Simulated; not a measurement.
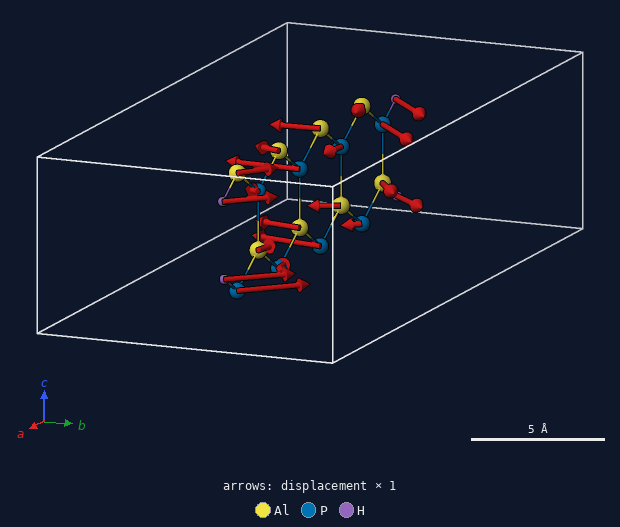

A relaxation of a wire of composition Al2P2H. The starting structure is drawn; red arrows show the displacements (the part carried along by the change of the cell is left out), at their true length.

Style: ball-and-stick. Shown: the cell of the calculation, with the vacuum cut short, slightly off an axis.

Case: armchair ribbon, 8 formula units a period, edges capped with H.

The calculation used DFT PBE, scalar-relativistic, plane waves, PAW. Settings: plane-wave cutoff 420 eV; k-point mesh 1 × 1 × 5; occupations gaussian; smearing width 0.05 eV; no spin polarisation; cell relaxed at fixed a, b, alpha, beta, gamma; force threshold 0.02 eV/Å; at most 45 steps.

### What happened in the run?

The energy falls by 1.298 eV per cell of the calculation in 39 accepted moves (41 points after the start). Largest force component: 0.39 eV/Å at the start, 0.014 eV/Å at the end. The line search rejected the trial step at point 6 of the run, counted from 0. The SCF was repeated once at an unchanged geometry on a basis and grid sized afresh for the cell, which shifted the energy by 6.5 meV per cell of the calculation at most. The largest moves relative to the centre of the atoms, 3.02 Å, are those of P atoms. Largest moves by element: P 3.02 Å, H 2.94 Å, Al 2.03 Å. Along the periodic axis the drawn cell goes c 6.823 → 5.926 Å (−13.2 %). Some distances before and after: Al–P 2.274 → 2.334 Å, Al–P 2.274 → 2.305 Å, H–P 1.420 → 1.433 Å, Al–H 1.600 → 1.593 Å. Among the angles between lasting bonds that change: Al–P–Al 120.0° → 88.9°, Al–P–Al 120.0° → 89.5°, Al–P–H 120.0° → 93.4°.

Run time: the PBE cell relaxation behind this (20 atoms in its input) took 6.9 min on 4 threads of Arm Neoverse V2, with a peak memory of 1.7 GiB. Launch command: `dft run input.yaml --threads 4 --pin off --max-ram 11264MiB --backend cpu --events-out ev --progress --plain --runs-dir out`. The host was shared with other jobs. The program was a development build.
